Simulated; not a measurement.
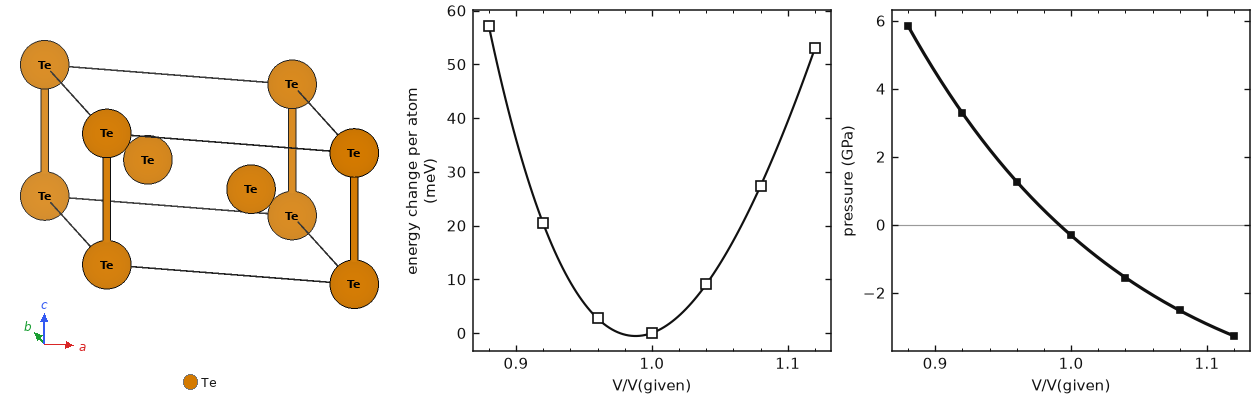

The plot gives the computed energy change per atom and pressure against V/V(given) for Te, space group P6/mmm (No. 191). The conventional cell is drawn beside the plot.

Cell as given: a = 6.016 Å, b = 6.016 Å, c = 3.189 Å, α = 90.00°, β = 90.00°, γ = 120.00°; 3 atoms.

Calculation: plane-wave DFT, scalar-relativistic PAW made under PBE with cores redone for the functional, no dispersion; the given relaxed cell is scaled uniformly, energy at zero smearing counts from the unscaled cell, pressure at the given Fermi-Dirac smearing is positive in compression. Level: BLYP, no spin polarisation.

```
       setting   value
   wave cutoff  420 eV
smearing width  0.1 eV
        k mesh  7×7×11
```

V(given) is 33.32 Å³/atom; the printed pressures vanish at a volume slightly off the minimum of the energy fit, as a finite basis (Pulay stress) and smearing make them.

### Give the fitted equation-of-state parameters.

A third-order Birch–Murnaghan fit gives V0 = 32.93 Å³/atom, B0 = 37.4 GPa and B′ = 4.9.

### Read off the course of the pressure.

It falls from 5.85 GPa at V/V(given) 0.88 to −3.27 GPa at 1.12, and changes sign near 0.99.

The computed values:

```csv
V/V(given),energy change per atom (meV),pressure (GPa)
0.88,57.15,5.85
0.92,20.44,3.29
0.96,2.73,1.27
1.00,0.00,-0.31
1.04,9.07,-1.55
1.08,27.41,-2.52
1.12,52.97,-3.27
```

Cost: 7 timed runs behind this (BLYP equation of state; inputs of 3 atoms) took 2.7 to 4.5 s of wall time each (median 3.3 s), on 2 threads of Intel Xeon Platinum 8375C (Ice Lake). Launch command: `dft run input.yaml --threads 2 --pin off --max-ram 5120MiB --backend cpu --events-out ev --progress --plain --runs-dir out`. The hosts were shared with other jobs. The program was a development build.
